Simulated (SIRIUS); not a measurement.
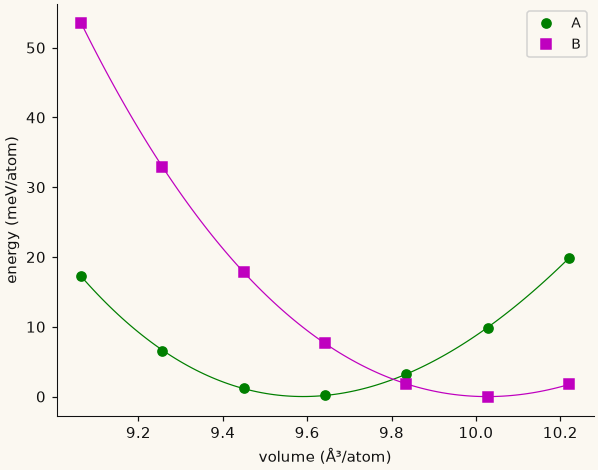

The figure compares two calculations of the energy against volume, each curve from its own zero. The first is for CuO, space group P-6m2 (No. 187) (cell built by us, not taken from a database).

The cell holds 2 atoms.

Calculation (SIRIUS 7.12.0): all-electron LAPW DFT, no spin polarisation; energies at scaled volumes of the given cell, shape and fractions fixed, counted from the fit's minimum, third-order Birch-Murnaghan fit. Level: PBE.

```tsv
setting	value
k mesh	6×6×5
occupations	Fermi–Dirac
smearing width	0.05 eV
potentials	all electron FP LAPW
program settings	basis apw+lo standard, gk cutoff 4.62 1/bohr, pw cutoff 24 1/bohr
```

In the second, the level changes from PBE to BLYP.

Question: Which of A and B is the second calculation, and what did the change do?

Answer: B. The equilibrium volume rises from 9.59 to 10.03 Å³/atom (+4.6 %) and the bulk modulus falls from 172 to 154 GPa (−10 %).

For both, limits of the calculation: coarse k mesh; the atomic fractions, and in a volume scan the shape, are frozen while scaling, which makes layered, chain and framework solids too stiff.

V0 and the bulk modulus come from third-order Birch–Murnaghan fits.

Wall times with 2 atoms in the input: BLYP equation of state, 3.2 min; PBE equation of state, 3.3 min. They ran on 2 threads of Arm Neoverse V2. This isn't a like-for-like benchmark. The hosts were shared with other jobs, which can slow a run.
